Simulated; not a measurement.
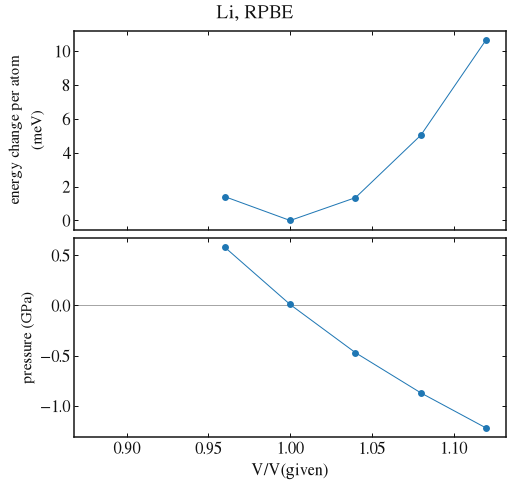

The picture above shows the energy change per atom and pressure against V/V(given) for Li, space group P6/mmm (No. 191).

Cell as given: a = 4.995 Å, b = 4.995 Å, c = 2.930 Å, α = 90.00°, β = 90.00°, γ = 120.00°; 3 atoms.

How it was computed, with an electronic-structure code: plane-wave DFT, scalar-relativistic PAW made under PBE with cores redone for the functional, no dispersion; the given relaxed cell is scaled uniformly, energy at zero smearing counts from the unscaled cell, pressure at the given Fermi-Dirac smearing is positive in compression. Level: RPBE, no spin polarisation.

```tsv
setting	value
wave cutoff	420 eV
smearing width	0.1 eV
k mesh	8×8×12
```

V(given) is 21.10 Å³/atom.

The points at V/V(given) 0.88 and 0.92 are left out of the plot. What values does the calculation give there?

| V/V(given) | energy change per atom (meV) | pressure (GPa) |
| --- | --- | --- |
| 0.88 | 14.76 | 2.08 |
| 0.92 | 6.12 | 1.26 |

Run times: 7 timed runs behind this (RPBE equation of state; inputs of 3 atoms) took 0.98 to 1.6 s of wall time each (median 1.2 s), on 2 threads (processor not recorded). The program was a development build.
